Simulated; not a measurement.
EuGa$_{4}$: several calculations on one system

### Relaxation

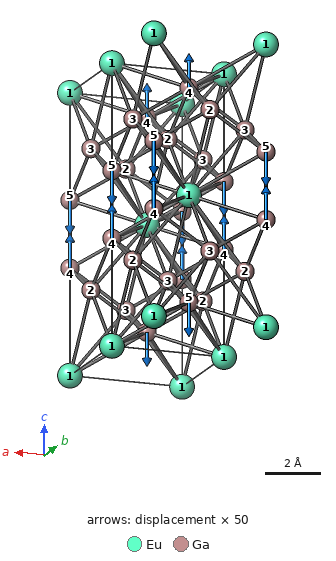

A relaxation of a crystal of EuGa₄ (built on the BaAl4 type) (coarse preliminary run). The starting structure is drawn; blue arrows show the displacements (the part carried along by the change of the cell is left out), magnified 50 times.

Style: ball-and-stick. Shown: the conventional cell (2 times the calculation's cell), repeated 1 × 2 × 1 with one cell outlined, from a free direction. Lengths and directions refer to the drawn axes.

Level of theory: DFT PBE+U, scalar-relativistic, plane waves, PAW. Settings: plane-wave cutoff 420 eV; k-point mesh 6 × 6 × 6; occupations gaussian; smearing width 0.05 eV; U Eu 6.0 eV; collinear spin; cell relaxed at fixed volume; force threshold 0.04 eV/Å; at most 40 steps.

Atoms of which element are displaced furthest, and by how much?

Gallium: up to 0.027 Å, against 0.000 Å for europium.

Describe the change and its energy.

The largest moves relative to the cell, 0.027 Å, are those of Ga4 and Ga5. Ga5 goes along −c. Eu stays in place. The drawn cell changes at constant volume: a = b 4.420 → 4.428 Å (+0.2 %), c 10.829 → 10.789 Å (−0.4 %). Near-neighbour distances that change, for instance: Ga4–Ga5 2.599 → 2.536 Å, Ga2–Ga4 2.620 → 2.635 Å, Eu1–Ga4 3.385 → 3.378 Å, Eu1–Ga2 3.495 → 3.489 Å. The space group stays I4/mmm (No. 139). After 1 accepted move (2 points after the start) the energy has fallen by 2.6 meV per atom. The largest force component goes from 0.37 to 0.029 eV/Å. The pressure goes from 0.41 to 0.28 GPa. The SCF was repeated once at an unchanged geometry on a basis and grid sized afresh for the cell, which shifted the energy by less than 0.05 meV per atom at most. Cost: 13 s on 4 threads of Arm Neoverse V2, on a shared host, peak memory 0.71 GiB.

### Relaxation

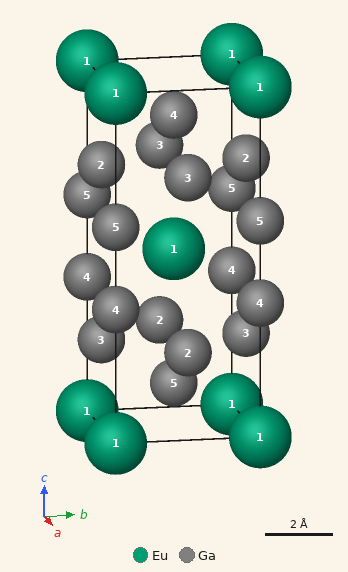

Starting structure of solid EuGa$_{4}$ (built on the BaAl4 type) (coarse preliminary run). The picture is a spheres-only view of the conventional cell (2 times the calculation's cell), seen slightly off an axis. Lengths and directions refer to the drawn axes.

Case: volume 21.237 Å^3/atom.

Theory: DFT PBE+U, scalar-relativistic, plane waves, PAW.

Input
```yaml
crystal:
  lattice:
    - [-2.2168612325, 2.2168612325, 5.4016566452]
    - [2.2168612325, -2.2168612325, 5.4016566452]
    - [2.2168612325, 2.2168612325, -5.4016566452]
  atoms:
    - { symbol: Eu, position: [0.0, 0.0, 0.0], spin: 7.65 }
    - { symbol: Ga, position: [0.75, 0.25, 0.5] }
    - { symbol: Ga, position: [0.25, 0.75, 0.5] }
    - { symbol: Ga, position: [0.3824849307, 0.3824849307, 0.0] }
    - { symbol: Ga, position: [0.6175150693, 0.6175150693, 0.0] }
basis:
  ecutwfc: 420
  ecutrho_ratio: 4
kpoints:
  mp_grid: { grid: [6, 6, 6] }
hamiltonian:
  xc: pbe
  hubbard:
    sites:
      - { species: Eu, l: f, u_eff: 6.0, starting_ns: start.occupation_matrices }
    ns_hold: { iters: 6 }
scf:
  occupations: { method: gaussian, width: 0.05 }
  lower_state_search: "off"
output:
  forces: true
  stress: true
  eigenvalues: true
  populations: true
magnetization:
  spin_polarized: true
relax:
  f_tol: 0.01
  max_steps: 40
  cell: { stress_tol: 0.1, fix: [volume] }
```

Command:
```bash
dft run input.yaml --threads 4 --pin off --max-ram 7168MiB --backend cpu --events-out ev --progress --plain --runs-dir out
```

> Where does the relaxation end?

The atoms keep their places relative to the cell (all moves are under 0.005 Å). The drawn cell changes at constant volume: a = b 4.434 → 4.446 Å (+0.3 %), c 10.803 → 10.745 Å (−0.5 %). Near-neighbour distances that change, for instance: Ga4–Ga5 2.539 → 2.527 Å, Eu1–Ga2 3.494 → 3.487 Å, Eu1–Ga4 3.382 → 3.388 Å. The space group stays I4/mmm (No. 139). Over 2 accepted moves (3 points after the start) the energy falls by 0.1 meV per atom. Largest force component: 0.024 eV/Å at the start, 0.001 eV/Å at the end. Pressure: 0.08 GPa at the start and 0.12 GPa at the end. At 1 point the geometry stayed and the basis and grid were re-selected for the new cell (energy shift of less than 0.05 meV per atom at most each time). Cost: 26 s on 4 threads of Arm Neoverse V2 (shared host), peak memory 0.76 GiB.

Final geometry:

```
Eu Ga
1.0
    -2.22291    2.22291    5.37230
     2.22291   -2.22291    5.37230
     2.22291    2.22291   -5.37230
Eu Ga
1 4
Direct
  0.00000 0.00000 0.00000
  0.75000 0.25000 0.50000
  0.25000 0.75000 0.50000
  0.38240 0.38240 0.00000
  0.61760 0.61760 0.00000
```

### Distortion

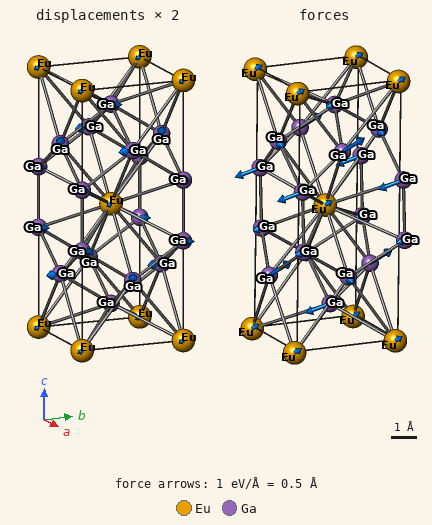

Left: crystalline EuGa₄ (built on the BaAl4 type), with blue arrows for the displacements applied to it (without the part that the change of the cell carries along). Right: the displaced structure with the computed forces. Besides, the cell is strained by +2.0 % along [2 −3 −1], −1.0 % roughly along [3 1 1], −1.8 % roughly along [1 2 −1] (volume −0.8 %). Style: ball-and-stick. Shown: the conventional cell (2 times the calculation's cell), slightly off an axis. Lengths and directions refer to the drawn axes.

All numbers below come from an electronic-structure code, DFT PBE+U, scalar-relativistic, plane waves, PAW. (plane-wave cutoff 420 eV; k-point mesh 8 × 8 × 8; occupations gaussian; smearing width 0.05 eV; U Eu 6.0 eV; collinear spin)

> Describe the distortion and the response.

Atoms are displaced by up to 0.40 Å (root mean square over those that move 0.25 Å) relative to the cell: Eu 0.12 Å along [−2 −3 −1]. No relaxation follows. Some distances before and after: Ga–Ga 3.143 → 2.590 Å, Ga–Ga 2.647 → 2.302 to 3.084 Å, Eu–Ga 3.387 → 3.062 to 3.607 Å, Eu–Ga 3.495 → 3.186 to 3.786 Å. The space group (tolerance 0.01 Å) goes from I4/mmm (No. 139) to P1 (No. 1). The energy rises by 160 meV per atom. Pressure: −0.2 GPa before, 3.7 GPa after. The principal stresses (compression positive) are 6.2 GPa roughly along [2 3 1], 4.0 GPa along [2 −3 1], 1.1 GPa along [3 0 −1]. The largest force is 2.5 eV/Å, on a Ga atom. The forces mostly point back along the displacements (cosine −0.83). The absolute magnetisation per cell goes from 7.21 to 7.20 μB (net moment 7.05 and 7.04 μB).
